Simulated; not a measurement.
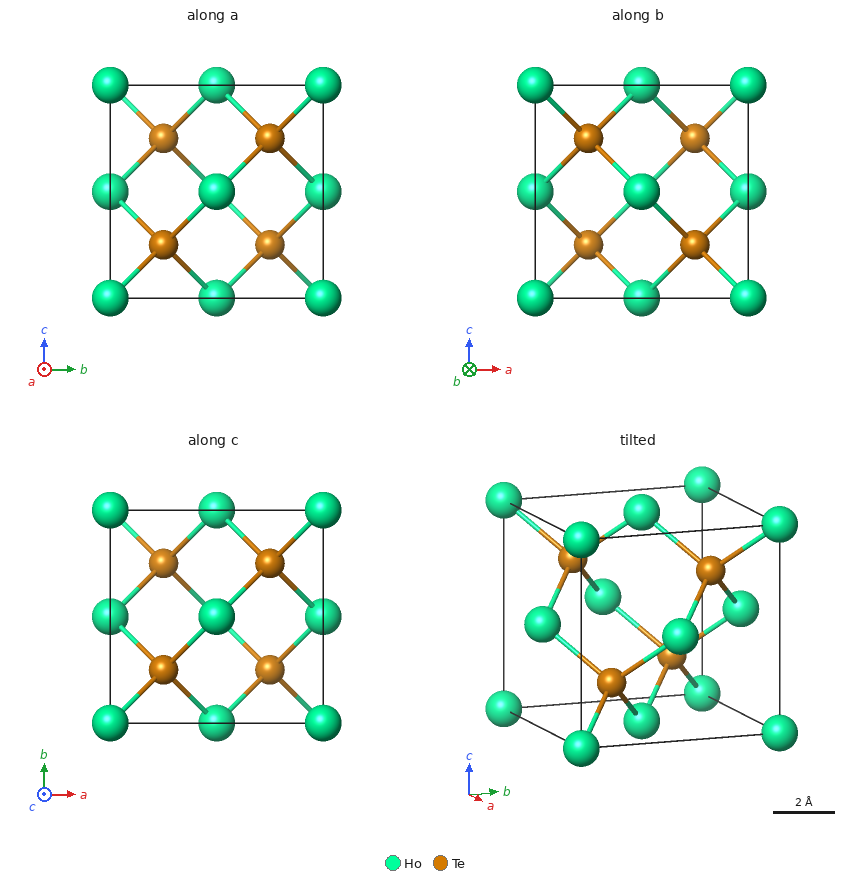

An orthographic ball-and-stick view of the structure, along the a axis, along the b axis, along the c axis and slightly off an axis. The parallelepiped is the conventional unit cell.

Lattice parameters: a = 7.0871 Å, b = 7.0871 Å, c = 7.0871 Å, α = 90.000°, β = 90.000°, γ = 90.000°.

From the views, write a CIF in P1 with every atom of the cell.

Answer.
```cif
data_structure
_symmetry_space_group_name_H-M 'P 1'
_symmetry_Int_Tables_number 1
_cell_length_a 7.0871
_cell_length_b 7.0871
_cell_length_c 7.0871
_cell_angle_alpha 90.000
_cell_angle_beta 90.000
_cell_angle_gamma 90.000
_cell_volume 355.97
loop_
_atom_site_label
_atom_site_type_symbol
_atom_site_fract_x
_atom_site_fract_y
_atom_site_fract_z
_atom_site_occupancy
Ho1 Ho 0.0000 0.0000 0.0000 1
Te1 Te 0.2500 0.2500 0.7500 1
Ho2 Ho 0.0000 0.5000 0.5000 1
Te2 Te 0.2500 0.7500 0.2500 1
Ho3 Ho 0.5000 0.0000 0.5000 1
Te3 Te 0.7500 0.2500 0.2500 1
Ho4 Ho 0.5000 0.5000 0.0000 1
Te4 Te 0.7500 0.7500 0.7500 1
```

The model was built from a structure type filled with these elements by a generator (whether the compound takes this form wasn't checked). The cell was then strained or its atoms displaced on purpose. The program was used for an electronic-structure calculation on it.

Run time: the PBE+U single point behind this (2 atoms in its input) took 8.5 s of wall time on 2 threads of Arm Neoverse V2, with a peak memory of 0.43 GiB. Command: `dft run input.yaml --threads 2 --pin off --max-ram 2662MiB --backend cpu --events-out ev --progress --plain --runs-dir out`. The host was shared with other jobs. The program was a development build.
